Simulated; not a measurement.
HfF4

Input

```
crystal:
  lattice:
    - [2.9949739229, 1.7291490006, 1.8453193732]
    - [-2.9949739229, 1.7291490006, 1.8453193732]
    - [0.0, -3.4582980012, 1.8453193732]
  atoms:
    - { symbol: Hf, position: [0.9107788665, 0.9107788665, 0.9107788665] }
    - { symbol: F, position: [0.5665697284, 0.5665697284, 0.5665697284] }
    - { symbol: F, position: [0.0304641123, 0.0304641123, 0.4607720712] }
    - { symbol: F, position: [0.4607720712, 0.0304641123, 0.0304641123] }
    - { symbol: F, position: [0.0304641123, 0.4607720712, 0.0304641123] }
basis:
  ecutwfc: 420
kpoints:
  mp_grid: { grid: [6, 6, 6] }
hamiltonian:
  xc: pbe
scf:
  occupations: { method: gaussian, width: 0.02 }
output:
  forces: true
  stress: true
  eigenvalues: true
  write_density: true
  write_potential: true
  elf: true
  volumetric_format: npy
relax:
  adjacent_minimum: "off"
  f_tol: 0.01
  max_steps: 30
  cell: { stress_tol: 0.1, fix: [volume] }
```

Run with:

```sh
dft run input.yaml --threads 1 --pin off --max-ram 2560MiB --backend cpu --events-out ev --progress --plain --runs-dir out
```

Below, planes, directions and counts refer to the conventional cell (a = 5.98 Å, b = 5.98 Å, c = 5.55 Å, α = 90.00°, β = 90.00°, γ = 120.00°).

The fields are those of the relaxed geometry.

Space group R3m; a generated structure, not necessarily the stable one; changed on purpose from its base cell (volume × 0.88, shape and atoms relaxed); computed pressure about 14 GPa in this cell.

These are results of DFT PBE, scalar-relativistic, plane waves, PAW, not measurements.

Q: Predict the valence pseudo-density and electron localisation function between the atoms.

A: Hf–F (2.10 Å): ρ at the midpoint is about 0.65 e/Å³; the ELF peaks at about 0.80 in the valence shell of F, 0.6 Å from its nucleus, and drops to about 0.10 between the two atoms; no localised pair shows between them.

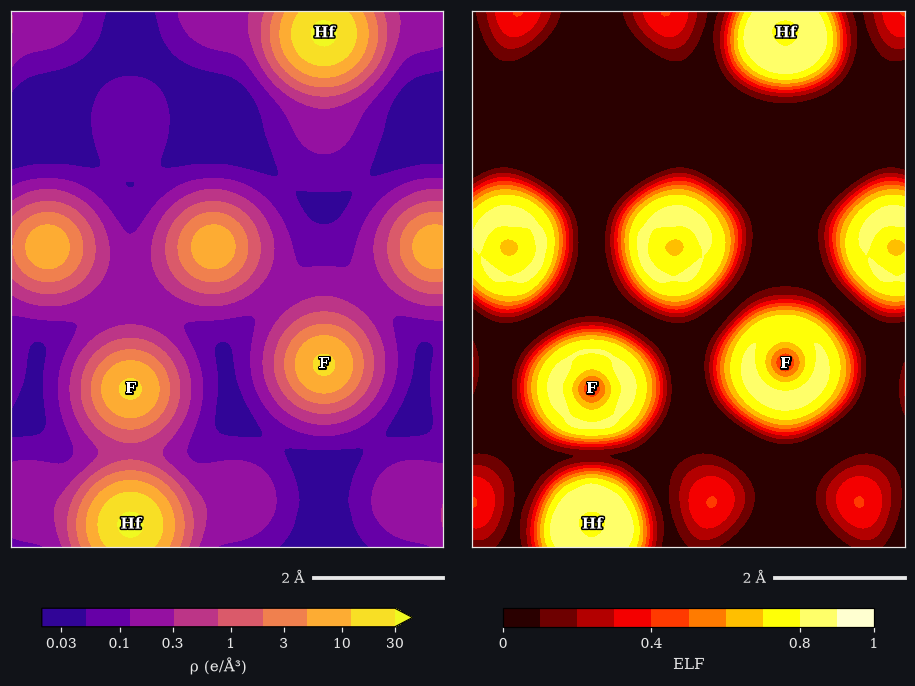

Computed valence pseudo-density and electron localisation function on the (101̄) plane of the conventional cell, in this order. Atoms just off the plane (F, 0.3 Å away) can leave unmarked features too.

In a PAW calculation such maps are meaningful between the atoms, not at the nuclei.

Cost: the PBE fixed-volume relaxation behind this (5 atoms in its input) took 46 s (wall time) on one thread of Arm Neoverse V2, with a peak memory of 0.37 GiB. The host was shared, and the program was a development build.
